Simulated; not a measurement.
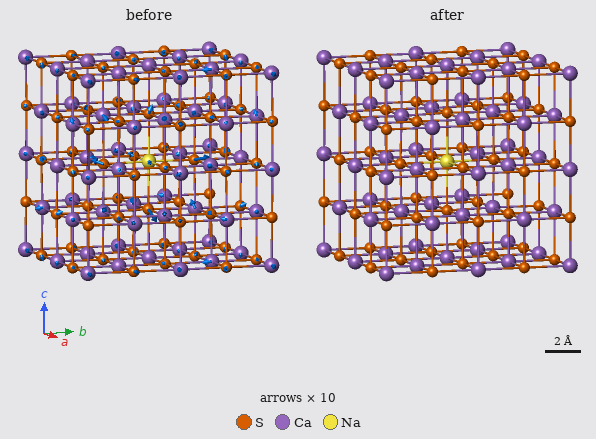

The structure of a defect cell of composition S32Ca31Na (cell charge +1) before (left) and after (right) a relaxation, at one scale. The blue arrows give the displacements, 10 times their true length.

Style: ball-and-stick. Shown: the cell of the calculation, slightly off an axis.

All numbers below come from DFT, PBEsol, PAW, plane waves. Set-up: plane-wave cutoff 420 eV; k-point mesh 1 × 1 × 1; mesh shifted by (0.25, 0.25, 0.25); collinear spin; atoms relaxed in a fixed cell; force threshold 0.03 eV/Å; at most 80 steps.

> What changed between the two?

The atom that moves furthest is an S atom (0.10 Å roughly along +b). Largest moves by element: S 0.10 Å, Ca 0.07 Å, Na 0.03 Å. The lattice vectors keep their values. Near-neighbour distances that change, for instance: Ca–S 2.878 → 2.766 Å, Na–S 2.782 → 2.868 Å, Ca–S 2.885 → 2.800 Å, Ca–S 2.734 → 2.817 Å. Bond angles that change, for instance: S–Ca–S 87.6° → 92.8°, S–Ca–S 88.8° → 92.7°, Ca–S–Ca 87.6° → 91.4°. After 2 geometry steps the energy has fallen by 0.304 eV per cell of the calculation. Largest force component: 0.5 eV/Å at the start, 0.0028 eV/Å at the end. Cost: 4.5 s on 1 × NVIDIA GB200 with 8 threads of Arm Neoverse-V2, peak memory 2 GiB.

Limits of the set-up: the cell is charged, on a uniform background, and energies carry no finite-size correction.
